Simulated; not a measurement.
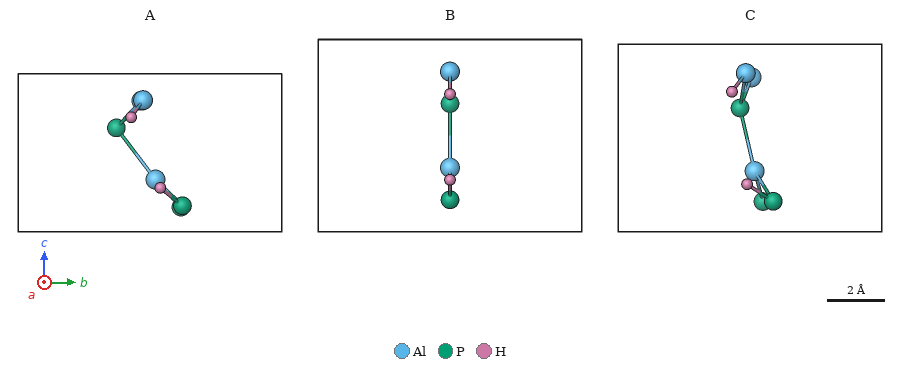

3 geometries from one relaxation of a wire of composition Al5P5H4, in shuffled order. Style: ball-and-stick. Shown: the cell of the calculation, with the vacuum cut short, along the a axis.

Case: armchair ribbon, 5 formula units a period, edges capped with H.

Theory: DFT PBE, scalar-relativistic, plane waves, PAW. Settings: plane-wave cutoff 420 eV; k-point mesh 1 × 1 × 5; occupations gaussian; smearing width 0.05 eV; no spin polarisation; cell relaxed at fixed a, b, alpha, beta, gamma; force threshold 0.02 eV/Å; at most 45 steps.

Order the frames from highest to lowest energy.

B, C, A. They are steps 0, 15, 33, at +0.917 eV per cell of the calculation, +0.341 eV per cell of the calculation relative to the last. The largest moves relative to the structure's centre, 1.20 Å, are those of P atoms. By element the largest moves are P 1.20 Å, H 0.68 Å, Al 0.30 Å. Along the periodic axis the drawn cell goes c 6.823 → 5.602 Å (−17.9 %). Among the contacts that change: Al–P 2.274 → 2.322 Å, H–P 1.420 → 1.435 Å, Al–H 1.600 → 1.591 Å. Bond angles that change, for instance: Al–P–H 120.0° → 91.6°, Al–P–Al 120.0° → 93.9°, Al–P–Al 120.0° → 95.4°. Over 29 accepted moves (33 points after the start) the energy falls by 0.917 eV per cell of the calculation. The largest force component goes from 0.39 to 0.013 eV/Å. The line search rejected the trial steps at points 12, 21, 31 of the run, counted from 0. The SCF was repeated once at an unchanged geometry on a basis and grid sized afresh for the cell, which shifted the energy by 6.2 meV per cell of the calculation at most.

Run time: a run of the PBE cell relaxation behind this (14 atoms in its input) needed 93 s (wall time) on 4 threads of AMD EPYC 9R45 (Zen 5), with a peak memory of 1.3 GiB. Launch command: `dft run input.yaml --threads 4 --pin off --max-ram 11264MiB --backend cpu --events-out ev --progress --plain --runs-dir out`. The host was shared, so the time is rough. The program was a development build.
